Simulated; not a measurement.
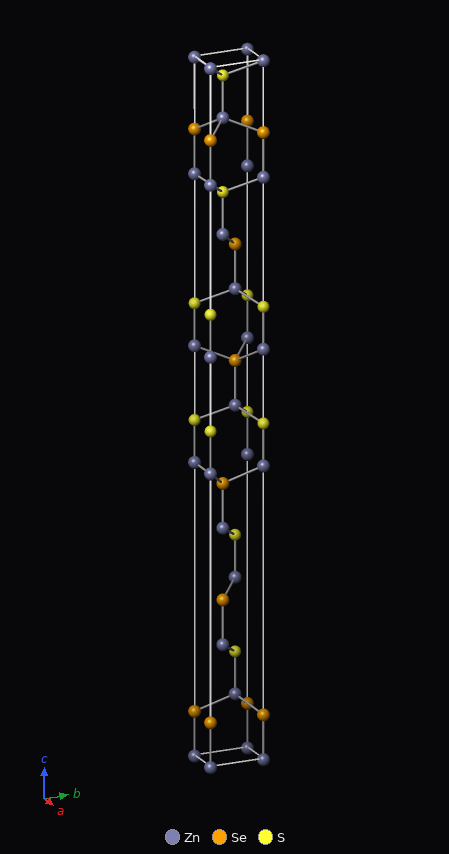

A ball-and-stick rendering, viewed slightly off an axis. The edges of the conventional unit cell are marked. Cell: a = 3.95 Å, b = 3.95 Å, c = 38.81 Å, α = 90.00°, β = 90.00°, γ = 120.00°.

The starting point was a structure type filled with these elements by a generator (whether the compound takes this form wasn't checked). Earlier steps of the study, as a rule a relaxation of our own, may have changed the cell and positions, so they can lie some per cent off the listed ones. A calculation with the program used it as input.

> Describe the arrangement of the atoms.

Chemical formula Zn$_{2}$SeS. Its lattice is rhombohedral (trigonal R), its space group R3m (No. 160). The cell comprises 6 formula units: 12 Zn, 6 Se, 6 S. The Se atoms are each bonded to four Zn in a tetrahedral arrangement at about 2.4 Å. Each S atom is coordinated by four Zn in a tetrahedral arrangement at about 2.4 Å. Counting contacts within bonding distance, the coordination numbers are Zn 4. The bonds build a three-dimensional framework.

Level of theory and settings: unnamed code, DFT r2SCAN, scalar-relativistic, plane waves, PAW, a kinetic-energy cutoff of 500 eV, k-points about 0.15 Å⁻¹ apart, Gaussian smearing of 0.02 eV, no spin polarisation.

> What does the calculation say: metal or gapped?

A semiconductor at this level, with a gap of 1.92 eV, direct.

> List the Bader charges.

Zn +0.86 to +0.95 e; Se -0.84 e; S -0.97 e.

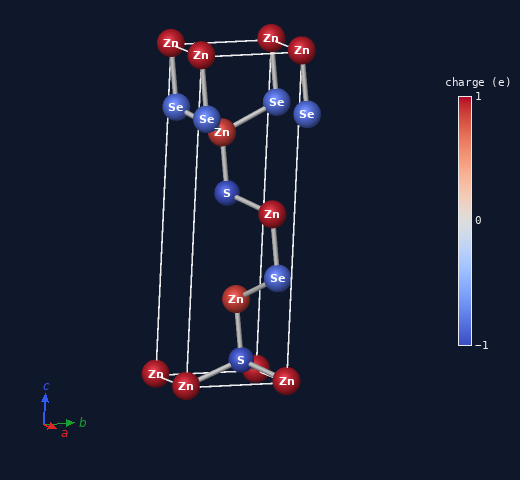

The atoms coloured by those charges. The run's cell of 8 atoms is drawn in a reduced setting, so axes and origin can differ from the first picture.

> Has the structure come to rest?

No. The largest force is 0.02 eV/Å. The pressure is -2.2 GPa, so the cell would contract.

Run time: the r2SCAN single point behind this (8 atoms in its input) took 12 min of wall time on 4 threads of Intel Xeon at 2.5 GHz (Skylake/Cascade Lake), with a peak memory of 4.8 GiB. Launch command: `dft run input.yaml --threads 4 --pin off --max-ram 8192MiB --backend cpu --events-out ev --progress --plain --runs-dir out`. The host was shared with other jobs. The program was a development build.
